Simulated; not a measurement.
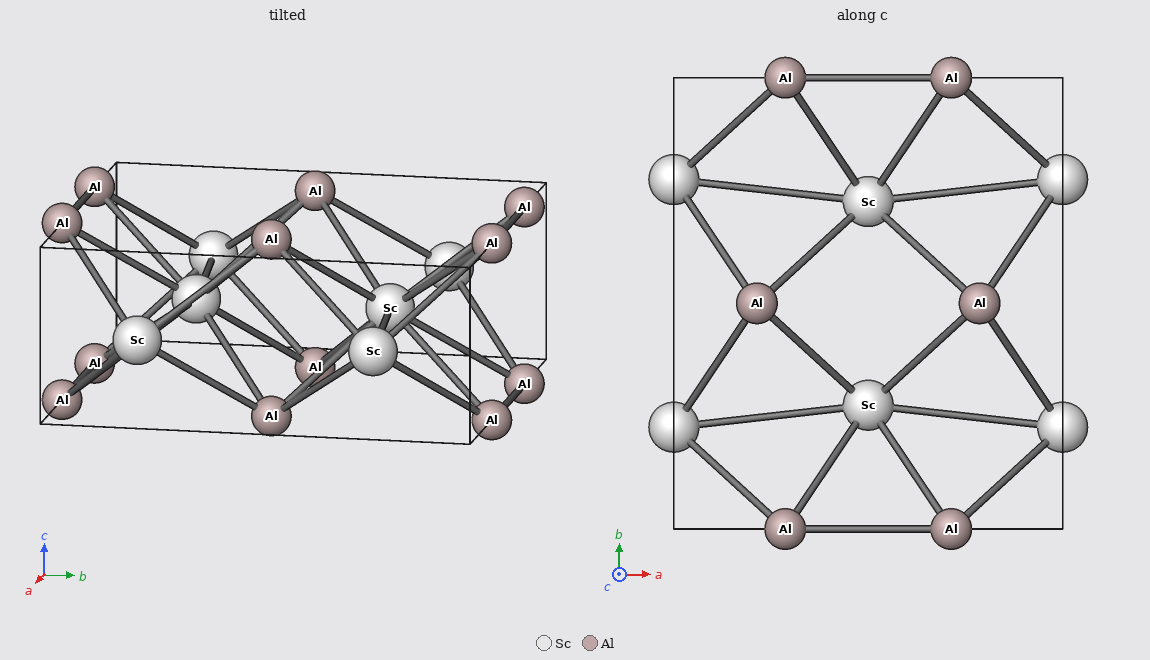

The crystal in a ball-and-stick representation, seen slightly off an axis and along the c axis. The frame is the conventional unit cell; atoms at its boundary are shown with their periodic copies. Cell: a = 6.54 Å, b = 7.60 Å, c = 3.14 Å, α = 90.00°, β = 90.00°, γ = 90.00°.

Source of the structure: a structure type filled with these elements by a generator (whether the compound takes this form wasn't checked). Earlier steps of the study, as a rule a relaxation of our own, may have changed the cell and positions, so they can lie some per cent off the listed ones. It was run through an electronic-structure code as a DFT input.

**Explain the picture.**

The material is ScAl. It is base-centred orthorhombic, space group Cmmm (No. 65). One cell contains 4 Sc, 4 Al, 8 atoms in all. Taking every contact within bonding distance, one finds Sc 12 and Al 9.

Method used: DFT r2SCAN, scalar-relativistic, plane waves, PAW. It ran with an energy cutoff of 500 eV, k-points about 0.14 Å⁻¹ apart, Gaussian smearing of 0.1 eV, no spin polarisation.

**Is it conducting or gapped at this level?**

No gap: in this calculation bands cross the Fermi level.

**How charged are the atoms, by the Bader scheme?**

Sc +1.29 e; Al -1.29 e.

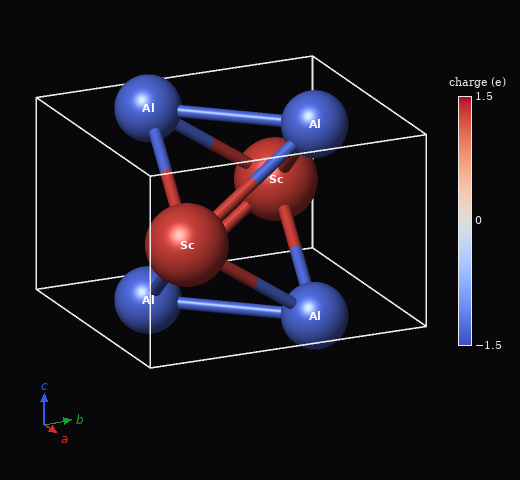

The atoms coloured by those charges. The run's cell of 4 atoms is drawn, so axes and origin can differ from the first picture.

**Is this an equilibrium geometry for the method given?**

No. The largest force is 0.06 eV/Å, on Al. The pressure is -0.6 GPa, so the cell would contract.

Cost: the r2SCAN single point behind this (4 atoms in its input) took 1.7 min of wall time on one thread of AMD EPYC 7R43 (Zen 3), with a peak memory of 1 GiB. Command: `dft run input.yaml --threads 1 --pin off --max-ram 2560MiB --backend cpu --events-out ev --progress --plain --runs-dir out`. The host was shared with other jobs. The program was a development build.
